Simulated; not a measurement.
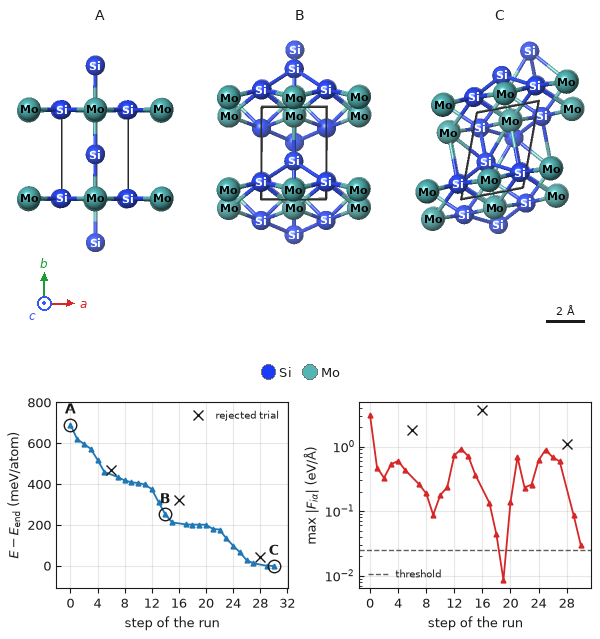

Frames of a relaxation of solid Si2Mo (a generated structure, set up in P1) (coarse preliminary run), marked on the history of the run. A ball-and-stick model of the cell of the calculation, seen along the c axis.

All numbers below come from DFT PBE, scalar-relativistic, plane waves, PAW. (plane-wave cutoff 420 eV; k-point mesh 6 × 4 × 4; occupations gaussian; smearing width 0.2 eV; no spin polarisation; cell and atoms relaxed; force threshold 0.025 eV/Å; at most 60 steps)

### Describe the path.

The run was cut off at its time limit before it had confirmed the relaxation, so the last structure need not be the relaxed one. Over 27 accepted moves (30 points after the start) the energy falls by 692 meV per atom. The largest force component goes from 3.1 to 0.03 eV/Å. The pressure goes from 2.11 to 0.02 GPa. The line search rejected the trial steps at points 6, 16, 28 of the run, counted from 0. The atom that moves furthest relative to the cell is a Si atom (1.00 Å roughly along [−3 −2 −1]). Largest moves by element: Si 1.00 Å, Mo 0.87 Å. Cell: a 3.512 → 3.328 Å (−5.2 %), b 4.700 → 4.663 Å (−0.8 %), c 6.993 → 6.145 Å (−12.1 %), α 88.8° → 90.0°, β 89.0° → 90.0°, γ 90.1° → 69.1°. Volume −22.8 %. Among the contacts that change: Mo–Si 5.391 → 2.951 Å, Mo–Si 5.288 → 2.950 Å, Mo–Si 4.286 → 2.594 Å, Mo–Si 4.231 → 2.623 Å. New bonds form: Mo–Si (4.22 → 2.62 Å), Mo–Si (4.23 → 2.62 Å), Mo–Si (4.28 → 2.59 Å), Mo–Si (4.29 → 2.59 Å). Among the angles between lasting bonds that change: Si–Mo–Si 88.3° → 169.4°, Si–Mo–Si 88.9° → 169.5°, Mo–Si–Mo 175.4° → 129.9°. The space group (tolerance 0.01 Å) goes from P1 (No. 1) to Cmc2_1 (No. 36). Cost: 8.2 min on 1 thread of Arm Neoverse V2, on a shared host, peak memory 0.41 GiB. From step 0 to 14: a Si atom moves most (1.14 Å), volume −17.9 %, energy −440 meV per atom. From step 14 to 30: a Si atom moves most (0.70 Å), volume −5.9 %, energy −252 meV per atom.

```json
{"step": "0", "E − E(0), meV/atom": "0.00", "largest force component, eV/Å": "3.0944", "pressure, GPa": "2.11", "volume, Å³/atom": "19.230", "note": ""}
{"step": "1", "E − E(0), meV/atom": "-71.83", "largest force component, eV/Å": "0.4728", "pressure, GPa": "1.34", "volume, Å³/atom": "19.056", "note": ""}
{"step": "2", "E − E(0), meV/atom": "-94.71", "largest force component, eV/Å": "0.3265", "pressure, GPa": "-1.18", "volume, Å³/atom": "19.280", "note": ""}
{"step": "3", "E − E(0), meV/atom": "-119.12", "largest force component, eV/Å": "0.5286", "pressure, GPa": "-2.50", "volume, Å³/atom": "19.155", "note": ""}
{"step": "4", "E − E(0), meV/atom": "-172.58", "largest force component, eV/Å": "0.5999", "pressure, GPa": "-1.86", "volume, Å³/atom": "18.621", "note": ""}
{"step": "5", "E − E(0), meV/atom": "-231.82", "largest force component, eV/Å": "0.4331", "pressure, GPa": "1.36", "volume, Å³/atom": "18.020", "note": ""}
{"step": "6", "E − E(0), meV/atom": "-221.44", "largest force component, eV/Å": "1.8257", "pressure, GPa": "6.87", "volume, Å³/atom": "17.669", "note": "rejected"}
{"step": "7", "E − E(0), meV/atom": "-257.42", "largest force component, eV/Å": "0.2590", "pressure, GPa": "0.55", "volume, Å³/atom": "18.141", "note": ""}
{"step": "8", "E − E(0), meV/atom": "-273.74", "largest force component, eV/Å": "0.1877", "pressure, GPa": "0.09", "volume, Å³/atom": "18.208", "note": ""}
{"step": "9", "E − E(0), meV/atom": "-282.59", "largest force component, eV/Å": "0.0875", "pressure, GPa": "-0.35", "volume, Å³/atom": "18.075", "note": ""}
{"step": "10", "E − E(0), meV/atom": "-286.48", "largest force component, eV/Å": "0.1760", "pressure, GPa": "-0.35", "volume, Å³/atom": "17.821", "note": ""}
{"step": "11", "E − E(0), meV/atom": "-293.64", "largest force component, eV/Å": "0.2347", "pressure, GPa": "-0.59", "volume, Å³/atom": "17.569", "note": ""}
{"step": "12", "E − E(0), meV/atom": "-316.57", "largest force component, eV/Å": "0.7297", "pressure, GPa": "-1.59", "volume, Å³/atom": "17.143", "note": ""}
{"step": "13", "E − E(0), meV/atom": "-379.11", "largest force component, eV/Å": "0.9167", "pressure, GPa": "-0.49", "volume, Å³/atom": "16.424", "note": ""}
{"step": "14", "E − E(0), meV/atom": "-439.63", "largest force component, eV/Å": "0.7040", "pressure, GPa": "0.29", "volume, Å³/atom": "15.792", "note": ""}
{"step": "15", "E − E(0), meV/atom": "-479.29", "largest force component, eV/Å": "0.3638", "pressure, GPa": "-0.01", "volume, Å³/atom": "15.510", "note": ""}
{"step": "16", "E − E(0), meV/atom": "-367.52", "largest force component, eV/Å": "3.6242", "pressure, GPa": "2.19", "volume, Å³/atom": "15.801", "note": "rejected"}
{"step": "17", "E − E(0), meV/atom": "-488.93", "largest force component, eV/Å": "0.1339", "pressure, GPa": "0.10", "volume, Å³/atom": "15.576", "note": ""}
{"step": "18", "E − E(0), meV/atom": "-490.06", "largest force component, eV/Å": "0.0434", "pressure, GPa": "0.02", "volume, Å³/atom": "15.582", "note": ""}
{"step": "19", "E − E(0), meV/atom": "-490.19", "largest force component, eV/Å": "0.0086", "pressure, GPa": "-0.01", "volume, Å³/atom": "15.596", "note": ""}
{"step": "21", "E − E(0), meV/atom": "-510.77", "largest force component, eV/Å": "0.6824", "pressure, GPa": "-0.51", "volume, Å³/atom": "15.700", "note": ""}
{"step": "22", "E − E(0), meV/atom": "-514.47", "largest force component, eV/Å": "0.2316", "pressure, GPa": "-1.16", "volume, Å³/atom": "15.689", "note": ""}
{"step": "23", "E − E(0), meV/atom": "-557.70", "largest force component, eV/Å": "0.2573", "pressure, GPa": "-1.11", "volume, Å³/atom": "15.579", "note": ""}
{"step": "24", "E − E(0), meV/atom": "-592.76", "largest force component, eV/Å": "0.6105", "pressure, GPa": "-1.40", "volume, Å³/atom": "15.449", "note": ""}
{"step": "25", "E − E(0), meV/atom": "-625.29", "largest force component, eV/Å": "0.8910", "pressure, GPa": "0.82", "volume, Å³/atom": "14.945", "note": ""}
{"step": "26", "E − E(0), meV/atom": "-664.36", "largest force component, eV/Å": "0.6835", "pressure, GPa": "1.06", "volume, Å³/atom": "14.783", "note": ""}
{"step": "27", "E − E(0), meV/atom": "-679.42", "largest force component, eV/Å": "0.5898", "pressure, GPa": "3.79", "volume, Å³/atom": "14.578", "note": ""}
{"step": "28", "E − E(0), meV/atom": "-650.44", "largest force component, eV/Å": "1.0881", "pressure, GPa": "0.55", "volume, Å³/atom": "14.915", "note": "rejected"}
{"step": "29", "E − E(0), meV/atom": "-691.94", "largest force component, eV/Å": "0.0856", "pressure, GPa": "0.18", "volume, Å³/atom": "14.843", "note": ""}
{"step": "30", "E − E(0), meV/atom": "-692.07", "largest force component, eV/Å": "0.0301", "pressure, GPa": "0.02", "volume, Å³/atom": "14.855", "note": ""}
```
